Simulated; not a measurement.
**Mg3ZnO4: density, localisation and related maps**

```cif
data_structure
_symmetry_space_group_name_H-M 'P 1'
_symmetry_Int_Tables_number 1
_cell_length_a 4.1393
_cell_length_b 4.1393
_cell_length_c 8.2952
_cell_angle_alpha 90.000
_cell_angle_beta 90.000
_cell_angle_gamma 90.000
_cell_volume 142.13
loop_
_atom_site_label
_atom_site_type_symbol
_atom_site_fract_x
_atom_site_fract_y
_atom_site_fract_z
_atom_site_occupancy
Mg1 Mg 0.00000 0.00000 0.50000 1
Mg2 Mg 0.50000 0.50000 0.00000 1
Mg3 Mg 0.50000 0.00000 0.25000 1
Mg4 Mg 0.00000 0.50000 0.75000 1
Mg5 Mg 0.00000 0.50000 0.25000 1
Mg6 Mg 0.50000 0.00000 0.75000 1
Zn1 Zn 0.00000 0.00000 0.00000 1
Zn2 Zn 0.50000 0.50000 0.50000 1
O1 O 0.00000 0.00000 0.74488 1
O2 O 0.50000 0.50000 0.24488 1
O3 O 0.00000 0.00000 0.25512 1
O4 O 0.50000 0.50000 0.75512 1
O5 O 0.50000 0.00000 0.00000 1
O6 O 0.00000 0.50000 0.50000 1
O7 O 0.00000 0.50000 0.00000 1
O8 O 0.50000 0.00000 0.50000 1
```

Space group I4/mmm; a generated structure, not necessarily the stable one; changed on purpose from its base cell (volume × 0.91, shape and atoms relaxed); computed pressure about 18 GPa in this cell.

Level of theory: DFT PBE, scalar-relativistic, plane waves, PAW.

In a PAW calculation such maps are meaningful between the atoms, not at the nuclei.

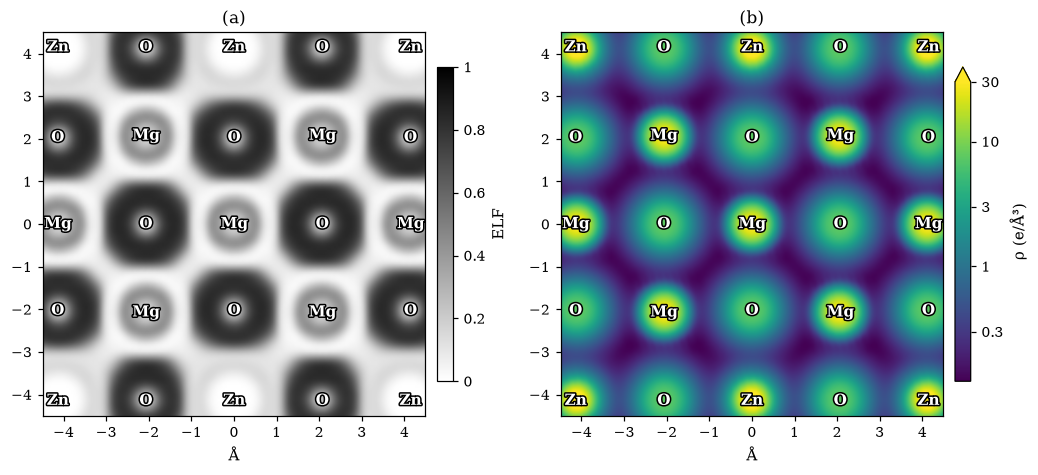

Figure 1. (a) electron localisation function; (b) valence pseudo-density on the (010) plane of the conventional cell.

Describe what can be read from this map.

- Atoms in the plane: Mg, Zn and O.
- Mg–O (2.03 Å): ρ at the midpoint is about 0.39 e/Å³; the ELF peaks at about 0.80 in the valence shell of O, 0.7 Å from its nucleus, and is about 0.30 at the midpoint: a closed-shell, largely ionic contact.
- Zn–O (2.07 Å): the density is about 0.48 e/Å³ at the midpoint; the ELF peaks at about 0.80 in the valence shell of O, 0.6 Å from its nucleus, and is about 0.20 at the midpoint: no localised pair shows between them.
- Mg–O (2.07 Å): the density is about 0.36 e/Å³ at the midpoint; the ELF peaks at about 0.85 in the valence shell of O, 0.7 Å from its nucleus, and is about 0.35 at the midpoint: an ionic contact with no shared pair.
- Zn–O (2.12 Å): ρ at the midpoint is about 0.44 e/Å³; the ELF peaks at about 0.80 in the valence shell of O, 0.6 Å from its nucleus, and is about 0.20 at the midpoint: no localised pair shows between them.
- Between the atoms the lowest density in this plane is 0.12 e/Å³.

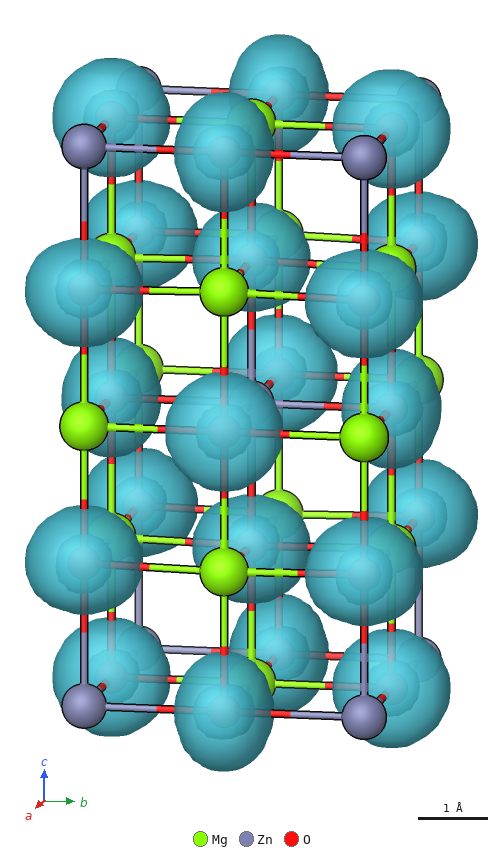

Figure 2. Isosurface of the electron localisation function at 0.75 (cyan), seen slightly off an axis. Core shells and regions of very low density are left out. Sticks mark near contacts.

Describe the localisation domains.

The surface consists of eight regions wrapped around O (the valence shell of each), counted in one cell of 16 atoms. Regions shared between cells count once.

Does the calculation give a band gap?

It is gapped, with a Kohn–Sham gap of 2.9 eV at the computed k-points, an upper bound to the gap of this method.

A run of the PBE fixed-volume relaxation behind this (8 atoms in its input) took 59 s on one thread of Intel Xeon at 2.7 GHz, with a peak memory of 0.55 GiB. Launch command: `dft run input.yaml --threads 1 --pin off --max-ram 2560MiB --backend cpu --events-out ev --progress --plain --runs-dir out`. The host was shared with other jobs. The program was a development build.
